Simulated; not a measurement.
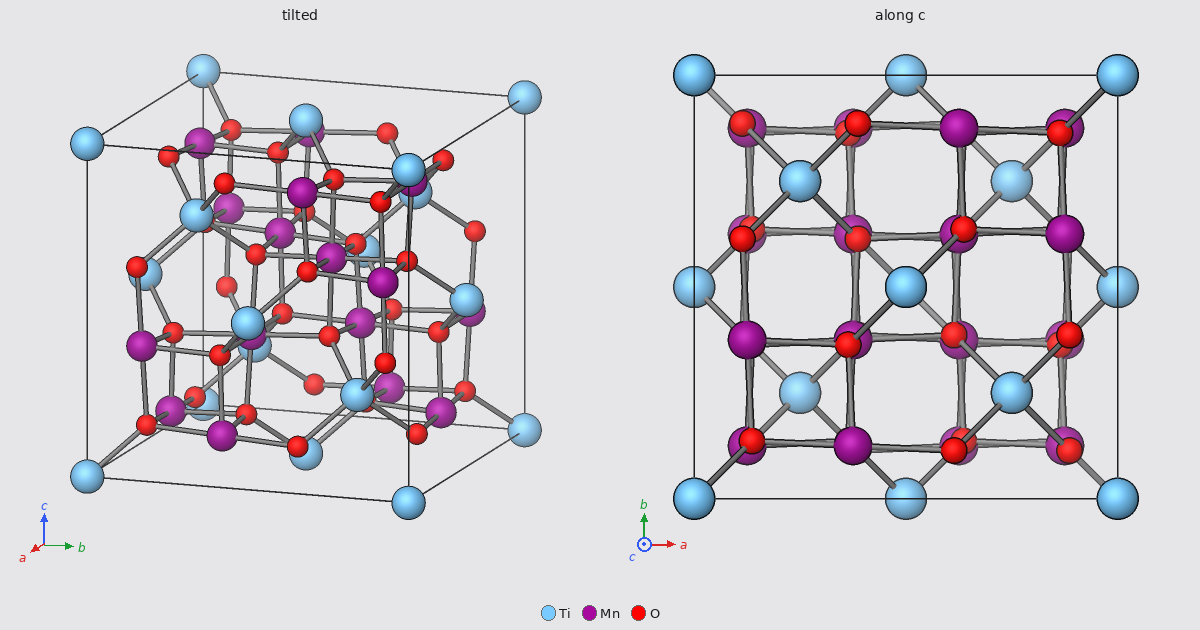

Crystal structure, ball-and-stick style, seen slightly off an axis and along the c axis. The parallelepiped is the conventional unit cell. Cell: a = 8.29 Å, b = 8.29 Å, c = 8.29 Å, α = 90.00°, β = 90.00°, γ = 90.00°.

Note that this is a generated cell, made by putting these elements into a known structure type (the compound may or may not exist in this form), and that it hasn't been relaxed. It was run through an electronic-structure code as a DFT input.

Question: Caption:

Answer: It has the composition TiMn2O4. It is face-centred cubic, space group Fd-3m (No. 227). Its structure type: spinel. In the cell are 8 Ti, 16 Mn, 32 O, which makes 8 formula units. Around each Ti lie four O in a tetrahedral arrangement at about 2.0 Å. Around each Mn lie six O in a distorted octahedral arrangement at about 2.0 Å. The coordination shell of O holds three Mn and one Ti (about 2.0 Å to Mn, 2.0 Å to Ti). Some metal-metal contacts may not be counted. The bonds build a three-dimensional framework.

The calculation: DFT, PAW plane waves, PBE+U, with a 420 eV plane-wave basis, k-points about 0.26 Å⁻¹ apart, Fermi-Dirac smearing of 0.1 eV, U_eff = 2.49 eV on Ti d, U_eff = 2.00 eV on O p, collinear spins.

Question: Which atoms carry magnetic moments in this run, and how do they order?

Answer: The state reached is ferromagnetic. Sizes: Ti 0.8 μB and Mn 3.5 μB; net moment 19.2 μB in the run's cell of 14 atoms.

Question: What does the calculation say: metal or gapped?

Answer: No gap: in this calculation bands cross the Fermi level.

Question: How charged are the atoms, by the Bader scheme?

Answer: Ti +1.94 e; Mn +1.65 e; O -1.31 e.

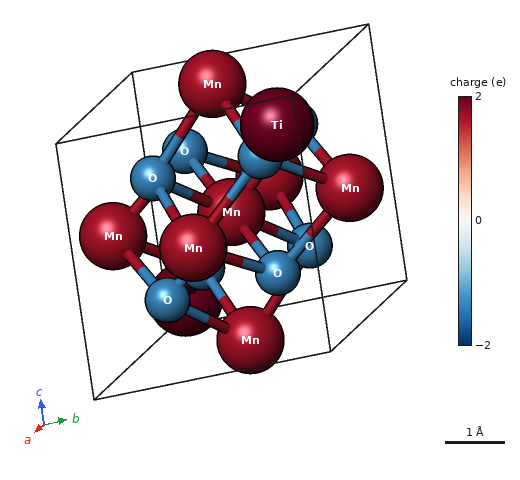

The atoms coloured by those charges. The run's cell of 14 atoms is drawn, so axes and origin can differ from the first picture.

Question: Is the structure relaxed at this level of theory?

Answer: No. The largest force is 2.02 eV/Å, on O. The pressure is 24.7 GPa, so the cell would expand.

Timing: the run behind this (14 atoms in its input) took 2.7 min (wall time) on 2 threads (processor not recorded). The program was a development build.
